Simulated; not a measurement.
# Si128: single-point calculation (part 1 of 2)

- system: Si128 (Fd-3m, 128 atoms in the cell)
- method: DFT, HSE06, PAW, plane waves (unnamed code)

The structure was built on a prototype by a generator.

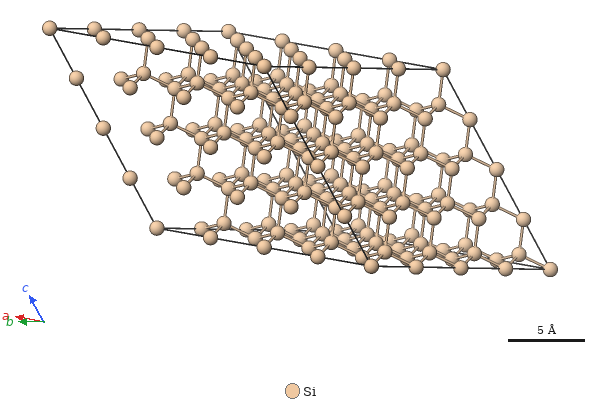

**Figure 1.** The input geometry (ball-and-stick view of the cell of the calculation, seen at an oblique angle). Near neighbours in the crystal (not all of them lie inside the picture): Si has 4 Si at 2.35 Å.

## Results in brief

| quantity | value |
| --- | --- |
| outcome | converged |
| space group (tolerance 0.01 Å) | Fd-3m (227) |
| electrons treated | 512 |
| free energy | −81434.6717 eV |
| Fermi energy | 6.542 eV |
| largest force (length of the vector) | under 0.001 eV/Å |
| hardware | 7 CPU threads, shared host |
| wall time | 16 min (CPU time 1.8 h) |
| peak memory | 18 GiB |

The k-point mesh may be coarse for a cell of this size, so the results may not be converged.

## Input
```yaml
crystal:
  lattice:
    - [0.000000, 10.865579, 10.865579]
    - [10.865579, 0.000000, 10.865579]
    - [10.865579, 10.865579, 0.000000]
  atoms:
    - { symbol: Si, position: [0.000000, 0.000000, 0.000000] }
    - { symbol: Si, position: [0.500000, 0.000000, 0.000000] }
    - { symbol: Si, position: [0.000000, 0.500000, 0.000000] }
    - { symbol: Si, position: [0.000000, 0.000000, 0.500000] }
    - { symbol: Si, position: [0.250000, 0.250000, 0.250000] }
    - { symbol: Si, position: [0.500000, 0.500000, 0.000000] }
    - { symbol: Si, position: [0.500000, 0.000000, 0.500000] }
    - { symbol: Si, position: [0.750000, 0.250000, 0.250000] }
    - { symbol: Si, position: [0.000000, 0.500000, 0.500000] }
    - { symbol: Si, position: [0.250000, 0.750000, 0.250000] }
    - { symbol: Si, position: [0.250000, 0.250000, 0.750000] }
    - { symbol: Si, position: [0.500000, 0.500000, 0.500000] }
    - { symbol: Si, position: [0.750000, 0.750000, 0.250000] }
    - { symbol: Si, position: [0.750000, 0.250000, 0.750000] }
    - { symbol: Si, position: [0.250000, 0.750000, 0.750000] }
    - { symbol: Si, position: [0.750000, 0.750000, 0.750000] }
    - { symbol: Si, position: [0.062500, 0.062500, 0.062500] }
    - { symbol: Si, position: [0.562500, 0.062500, 0.062500] }
    - { symbol: Si, position: [0.062500, 0.562500, 0.062500] }
    - { symbol: Si, position: [0.062500, 0.062500, 0.562500] }
    - { symbol: Si, position: [0.312500, 0.312500, 0.312500] }
    - { symbol: Si, position: [0.562500, 0.562500, 0.062500] }
    - { symbol: Si, position: [0.562500, 0.062500, 0.562500] }
    - { symbol: Si, position: [0.812500, 0.312500, 0.312500] }
    - { symbol: Si, position: [0.062500, 0.562500, 0.562500] }
    - { symbol: Si, position: [0.312500, 0.812500, 0.312500] }
    - { symbol: Si, position: [0.312500, 0.312500, 0.812500] }
    - { symbol: Si, position: [0.562500, 0.562500, 0.562500] }
    - { symbol: Si, position: [0.812500, 0.812500, 0.312500] }
    - { symbol: Si, position: [0.812500, 0.312500, 0.812500] }
    - { symbol: Si, position: [0.312500, 0.812500, 0.812500] }
    - { symbol: Si, position: [0.812500, 0.812500, 0.812500] }
    - { symbol: Si, position: [0.000000, 0.000000, 0.250000] }
    - { symbol: Si, position: [0.250000, 0.250000, 0.000000] }
    - { symbol: Si, position: [0.500000, 0.000000, 0.250000] }
    - { symbol: Si, position: [0.750000, 0.250000, 0.000000] }
    - { symbol: Si, position: [0.000000, 0.500000, 0.250000] }
    - { symbol: Si, position: [0.250000, 0.750000, 0.000000] }
    - { symbol: Si, position: [0.000000, 0.000000, 0.750000] }
    - { symbol: Si, position: [0.250000, 0.250000, 0.500000] }
    - { symbol: Si, position: [0.500000, 0.500000, 0.250000] }
    - { symbol: Si, position: [0.750000, 0.750000, 0.000000] }
    - { symbol: Si, position: [0.500000, 0.000000, 0.750000] }
    - { symbol: Si, position: [0.750000, 0.250000, 0.500000] }
    - { symbol: Si, position: [0.000000, 0.500000, 0.750000] }
    - { symbol: Si, position: [0.250000, 0.750000, 0.500000] }
    - { symbol: Si, position: [0.500000, 0.500000, 0.750000] }
    - { symbol: Si, position: [0.750000, 0.750000, 0.500000] }
    - { symbol: Si, position: [0.062500, 0.062500, 0.312500] }
    - { symbol: Si, position: [0.312500, 0.312500, 0.062500] }
    - { symbol: Si, position: [0.562500, 0.062500, 0.312500] }
    - { symbol: Si, position: [0.812500, 0.312500, 0.062500] }
    - { symbol: Si, position: [0.062500, 0.562500, 0.312500] }
    - { symbol: Si, position: [0.312500, 0.812500, 0.062500] }
    - { symbol: Si, position: [0.062500, 0.062500, 0.812500] }
    - { symbol: Si, position: [0.312500, 0.312500, 0.562500] }
    - { symbol: Si, position: [0.562500, 0.562500, 0.312500] }
    - { symbol: Si, position: [0.812500, 0.812500, 0.062500] }
    - { symbol: Si, position: [0.562500, 0.062500, 0.812500] }
    - { symbol: Si, position: [0.812500, 0.312500, 0.562500] }
    - { symbol: Si, position: [0.062500, 0.562500, 0.812500] }
    - { symbol: Si, position: [0.312500, 0.812500, 0.562500] }
    - { symbol: Si, position: [0.562500, 0.562500, 0.812500] }
    - { symbol: Si, position: [0.812500, 0.812500, 0.562500] }
    - { symbol: Si, position: [0.000000, 0.250000, 0.000000] }
    - { symbol: Si, position: [0.250000, 0.000000, 0.250000] }
    - { symbol: Si, position: [0.500000, 0.250000, 0.000000] }
    - { symbol: Si, position: [0.750000, 0.000000, 0.250000] }
    - { symbol: Si, position: [0.000000, 0.750000, 0.000000] }
    - { symbol: Si, position: [0.000000, 0.250000, 0.500000] }
    - { symbol: Si, position: [0.250000, 0.500000, 0.250000] }
    - { symbol: Si, position: [0.500000, 0.750000, 0.000000] }
    - { symbol: Si, position: [0.250000, 0.000000, 0.750000] }
    - { symbol: Si, position: [0.500000, 0.250000, 0.500000] }
    - { symbol: Si, position: [0.750000, 0.500000, 0.250000] }
    - { symbol: Si, position: [0.750000, 0.000000, 0.750000] }
    - { symbol: Si, position: [0.000000, 0.750000, 0.500000] }
    - { symbol: Si, position: [0.250000, 0.500000, 0.750000] }
    - { symbol: Si, position: [0.500000, 0.750000, 0.500000] }
    - { symbol: Si, position: [0.750000, 0.500000, 0.750000] }
    - { symbol: Si, position: [0.062500, 0.312500, 0.062500] }
    - { symbol: Si, position: [0.312500, 0.062500, 0.312500] }
    - { symbol: Si, position: [0.562500, 0.312500, 0.062500] }
    - { symbol: Si, position: [0.812500, 0.062500, 0.312500] }
    - { symbol: Si, position: [0.062500, 0.812500, 0.062500] }
    - { symbol: Si, position: [0.062500, 0.312500, 0.562500] }
    - { symbol: Si, position: [0.312500, 0.562500, 0.312500] }
    - { symbol: Si, position: [0.562500, 0.812500, 0.062500] }
    - { symbol: Si, position: [0.312500, 0.062500, 0.812500] }
    - { symbol: Si, position: [0.562500, 0.312500, 0.562500] }
    - { symbol: Si, position: [0.812500, 0.562500, 0.312500] }
    - { symbol: Si, position: [0.812500, 0.062500, 0.812500] }
    - { symbol: Si, position: [0.062500, 0.812500, 0.562500] }
    - { symbol: Si, position: [0.312500, 0.562500, 0.812500] }
    - { symbol: Si, position: [0.562500, 0.812500, 0.562500] }
    - { symbol: Si, position: [0.812500, 0.562500, 0.812500] }
    - { symbol: Si, position: [0.250000, 0.000000, 0.000000] }
    - { symbol: Si, position: [0.750000, 0.000000, 0.000000] }
    - { symbol: Si, position: [0.000000, 0.250000, 0.250000] }
    - { symbol: Si, position: [0.250000, 0.500000, 0.000000] }
    - { symbol: Si, position: [0.250000, 0.000000, 0.500000] }
    - { symbol: Si, position: [0.500000, 0.250000, 0.250000] }
    - { symbol: Si, position: [0.750000, 0.500000, 0.000000] }
    - { symbol: Si, position: [0.750000, 0.000000, 0.500000] }
    - { symbol: Si, position: [0.000000, 0.750000, 0.250000] }
    - { symbol: Si, position: [0.000000, 0.250000, 0.750000] }
    - { symbol: Si, position: [0.250000, 0.500000, 0.500000] }
    - { symbol: Si, position: [0.500000, 0.750000, 0.250000] }
    - { symbol: Si, position: [0.500000, 0.250000, 0.750000] }
    - { symbol: Si, position: [0.750000, 0.500000, 0.500000] }
    - { symbol: Si, position: [0.000000, 0.750000, 0.750000] }
    - { symbol: Si, position: [0.500000, 0.750000, 0.750000] }
    - { symbol: Si, position: [0.312500, 0.062500, 0.062500] }
    - { symbol: Si, position: [0.812500, 0.062500, 0.062500] }
    - { symbol: Si, position: [0.062500, 0.312500, 0.312500] }
    - { symbol: Si, position: [0.312500, 0.562500, 0.062500] }
    - { symbol: Si, position: [0.312500, 0.062500, 0.562500] }
    - { symbol: Si, position: [0.562500, 0.312500, 0.312500] }
    - { symbol: Si, position: [0.812500, 0.562500, 0.062500] }
    - { symbol: Si, position: [0.812500, 0.062500, 0.562500] }
    - { symbol: Si, position: [0.062500, 0.812500, 0.312500] }
    - { symbol: Si, position: [0.062500, 0.312500, 0.812500] }
    - { symbol: Si, position: [0.312500, 0.562500, 0.562500] }
    - { symbol: Si, position: [0.562500, 0.812500, 0.312500] }
    - { symbol: Si, position: [0.562500, 0.312500, 0.812500] }
    - { symbol: Si, position: [0.812500, 0.562500, 0.562500] }
    - { symbol: Si, position: [0.062500, 0.812500, 0.812500] }
    - { symbol: Si, position: [0.562500, 0.812500, 0.812500] }
kpoints:
  mp_grid: { grid: [1, 1, 1] }
hamiltonian:
  xc: hse06
scf:
  occupations: { method: fermi_dirac, width: 0.01 }
output:
  forces: true
  eigenvalues: true
  populations: true
  eigenstates: { kpoints: [[0, 0, 0]], e_range: [-6.0, 6.0], localisation: true }
```

## Log
```
Pseudopotentials: kind: paw
Functional definition: HSE06
  parameter a = 0.25
  parameter omega = 0.11/bohr
  exchange = pbe_x - a*pbe_x_sr(omega) + a*exact_x_sr(omega)
  correlation = pbe_c
Crystal: 128 atoms, lattice volume = 2565.598 Å³
Basis set: ecut = 420 eV, 50237 PW (Γ), exchange–correlation on 216×216×216 points (8 copies of the dense FFT grid, shifted against one another)
Bands: 384, of which v1, the nominal top of the filled ones, is band 256 counted from 1 (255 counted from 0)
Symmetry: 3072 space group operations
Space group: Fd-3m (ITA 227), of the structure as read, at distance tolerance 1.4e-4 Å
k-points: 1
Non-local potential: Si, projectors of the file, l = 0: 2, l = 1: 2, l = 2: 2
PAW form: soft (Blöchl's): semilocal exchange-correlation on the pseudo side does not see the compensation charge
PAW frozen core: Si, regenerated for the run's functional, and the local potential with it (the file was generated under x = pbe(κ = 0.804, μ = 0.2195149727645171), c = pbe(β = 0.06672455060314922))
PAW one-centre angular grid: Si, 110 points (default); XC on 64 Gauss nodes
Initial density: superposition of atomic densities (neutral atoms: chi_scale 0, normalization atom), corrected by the library's trained network
Initial wavefunctions: pseudopotential atomic-orbital guess
Functional: x = pbe(κ = 0.804, μ = 0.2195149727645171), c = pbe(β = 0.06672455060314922), warm-up for x = pbe(κ = 0.804, μ = 0.2195149727645171) + 0.25 (exact − pbe) at short range (hse, ω = 0.20786987370883472 Å⁻¹), c = pbe(β = 0.06672455060314922); HSE06 as pw.x's `hse` composes it (authors' and Libxc's form: `xc: wpbeh`)
SCF iter   1: F=—  HF=-81370.883302 eV  |F-HF|=—  |Δ(HF+E_count)|=         —  Δρ=1.56e-3  dr2=9.48e-2  ethr=1.77e-3  ⟨swp⟩=17.0  Hψ=2183  notcnv=1
preconditioner: auto → none  [insulator: Δε(μ)=0.704 eV  Ē_g=7.901 eV  σ=0.010 eV  W_gap=1.00  n_scr=410 (ndim 8)  ℏωp=16.6 eV  f_vac=0.000  D(μ)=0.00/eV (n_scr^D=0)]
SCF iter   2: F=—  HF=-81370.891586 eV  |F-HF|=—  |Δ(HF+E_count)|=   8.28e-3  Δρ=7.89e-4  dr2=2.07e-2  ethr=1.85e-5  ⟨swp⟩=6.0  Hψ=1276  notcnv=0  defer=34
iter 3 solved again at ethr=5.70e-8 eV; its pass at ethr=4.05e-6 eV (dr2=2.92e-4 eV) is discarded
SCF iter   3: F=—  HF=-81370.892508 eV  |F-HF|=—  |Δ(HF+E_count)|=   9.22e-4  Δρ=1.34e-4  dr2=3.67e-4  ethr=5.70e-8  ⟨swp⟩=8.0  Hψ=2093  notcnv=0  defer=27
eigensolver tolerance schedule calibrated: the retry pair's looser diagonalisation under-reported the residual by θ = 0.20 (0.11/decade); ethr = c·dr2/N_el runs at the constant in force after the calibration composes with the one it found (an armed cap, an earlier calibration), c = 8.2e-2
SCF iter   4: F=-81370.892517 eV  HF=-81370.892482 eV  |F-HF|=3.49e-5  |Δ(HF+E_count)|=   2.62e-5  Δρ=3.27e-5  dr2=1.58e-5  ethr=5.70e-8  ⟨swp⟩=20.0  Hψ=917  notcnv=3  defer=9
SCF 1 stopped early in 4 iterations: F = -81370.892517 eV  dr2 = 1.58e-5
  greatest PAW one-centre occupation: 0.625 electrons in one spin orbital (limit 2), on the Si atom at site 111 (counted from 0), in its partial waves of l = 0
Initial density: handed on by an earlier stage of this run
Initial wavefunctions: those handed on with the density
Functional: x = pbe(κ = 0.804, μ = 0.2195149727645171) + 0.25 (exact − pbe) at short range (hse, ω = 0.20786987370883472 Å⁻¹), c = pbe(β = 0.06672455060314922); HSE06 as pw.x's `hse` composes it (authors' and Libxc's form: `xc: wpbeh`)
Exchange kernel: α = 0.2500, screened, ω = 0.2079 Å⁻¹, Wigner–Seitz truncation, v(0) = 1020.5496 eV·Å³, q-mesh 1×1×1, nearest image of the exchange supercell L = 15.37 Å, pair-density grid 64×64×64, without the augmentation charges, whose exchange is taken in its separable form (sized by the pseudopotential files, 90×90×90 at the most), smooth part of the exchange summed in real space on grids 64×
Frozen-core exchange: fock
SCF iter   1: F=—  HF=-81434.560262 eV  |F-HF|=—  |Δ(HF+E_count)|=         —  Δρ=2.94e-3  dr2=1.72e-1  ethr=3.09e-8  ⟨swp⟩=12.0  Hψ=2652  notcnv=0
preconditioner: auto → none  [insulator: Δε(μ)=1.272 eV  Ē_g=9.101 eV  σ=0.010 eV  W_gap=1.00  n_scr=410 (ndim 8)  ℏωp=16.6 eV  f_vac=0.000  D(μ)=0.00/eV (n_scr^D=0)]
SCF iter   2: F=—  HF=-81434.491046 eV  |F-HF|=—  |Δ(HF+E_count)|=   6.92e-2  Δρ=1.35e-3  dr2=4.78e-2  ethr=3.09e-8  ⟨swp⟩=5.0  Hψ=1299  notcnv=0
SCF iter   3: F=—  HF=-81434.671412 eV  |F-HF|=—  |Δ(HF+E_count)|=   1.80e-1  Δρ=4.96e-4  dr2=4.64e-3  ethr=3.09e-8  ⟨swp⟩=5.0  Hψ=1576  notcnv=0
SCF iter   4: F=—  HF=-81434.669900 eV  |F-HF|=—  |Δ(HF+E_count)|=   1.51e-3  Δρ=5.20e-5  dr2=5.01e-4  ethr=3.09e-8  ⟨swp⟩=4.0  Hψ=1076  notcnv=0
SCF iter   5: F=-81434.674880 eV  HF=-81434.674980 eV  |F-HF|=1.00e-4  |Δ(HF+E_count)|=   5.08e-3  Δρ=9.33e-5  dr2=2.02e-4  ethr=5.67e-9  ⟨swp⟩=5.0  Hψ=1313  notcnv=0
SCF 2 stopped early in 5 iterations: F = -81434.674880 eV  dr2 = 2.02e-4
  greatest PAW one-centre occupation: 0.631 electrons in one spin orbital (limit 2), on the Si atom at site 111 (counted from 0), in its partial waves of l = 0
hybrid outer 1: dexx = +2.348e-1 eV, tail = 4.97e-4 eV
SCF iter   1: F=—  HF=-81434.671723 eV  |F-HF|=—  |Δ(HF+E_count)|=         —  Δρ=1.26e-5  dr2=4.88e-6  ethr=4.86e-7  ⟨swp⟩=8.0  Hψ=894  notcnv=0
preconditioner: auto → none  [insulator: Δε(μ)=1.315 eV  Ē_g=9.117 eV  σ=0.010 eV  W_gap=1.00  n_scr=410 (ndim 8)  ℏωp=16.6 eV  f_vac=0.000  D(μ)=0.00/eV (n_scr^D=0)]
SCF iter   2: F=—  HF=-81434.671723 eV  |F-HF|=—  |Δ(HF+E_count)|=   4.14e-7  Δρ=1.86e-6  dr2=2.50e-7  ethr=7.64e-10  ⟨swp⟩=4.0  Hψ=1005  notcnv=0
SCF iter   3: F=-81434.671724 eV  HF=-81434.671724 eV  |F-HF|=1.48e-8  |Δ(HF+E_count)|=   1.10e-6  Δρ=1.03e-6  dr2=2.84e-8  ethr=6.28e-12  ⟨swp⟩=6.0  Hψ=1320  notcnv=0
SCF 3 converged in 3 iterations: F = -81434.671724 eV  dr2 = 2.84e-8
  Residual-converged pass: ⟨swp⟩=2.0  Hψ=477  notcnv=0  max |occ|·‖R‖ = 6.6e-6 eV (tolerance 6.7e-6 eV)  dr2=2.83e-8  dr2_onsite=1.21e-9  max |Δocc| = 0.0e0
  greatest PAW one-centre occupation: 0.631 electrons in one spin orbital (limit 2), on the Si atom at site 127 (counted from 0), in its partial waves of l = 0
```

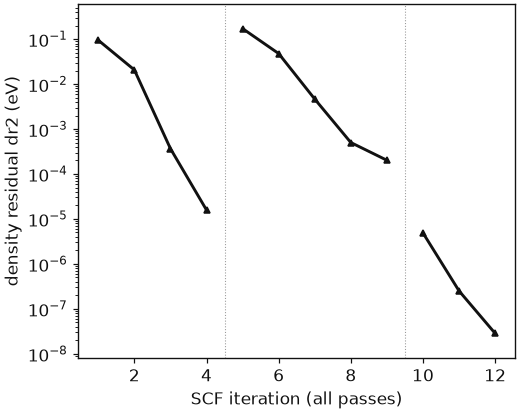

**Figure 2.** Convergence of the self-consistent field: density residual dr2 against the SCF iteration. The run starts with a semilocal functional; after that each stretch between dotted lines is one SCF of the hybrid functional between two exact rebuilds of the exchange operator by the outer loop. Early passes are stopped at a loose threshold. The passes take 4, 5 and 3 iterations.

```
hybrid outer 2: dexx = +1.274e-6 eV, tail = 5.97e-8 eV, Δε = 1.15e-3 eV (about 4.81e-5 eV left of the loop's levels)
NSCF: frozen V_eff on 1 k-points
hybrid SCF converged: 2 outer / 8 inner (+4 warm-up), last move |dexx| = 1.27e-6 eV, tail = 5.97e-8 eV
Stability not checked: this state was not tested for a lower state beside it, because the functional holds exact exchange (a hybrid, or Hartree-Fock), whose exchange loop this test does not read (fock_operator; see scf.lower_state_search)
Free energy (F): -81434.671724 eV
Harris-Foulkes:  -81434.671724 eV  (|F-HF|=1.48e-8)
Internal energy: -81434.671724 eV  (E = F + TS)
E sigma→0 (E₀):  -81434.671724 eV
Fermi energy:    6.541632 eV
```
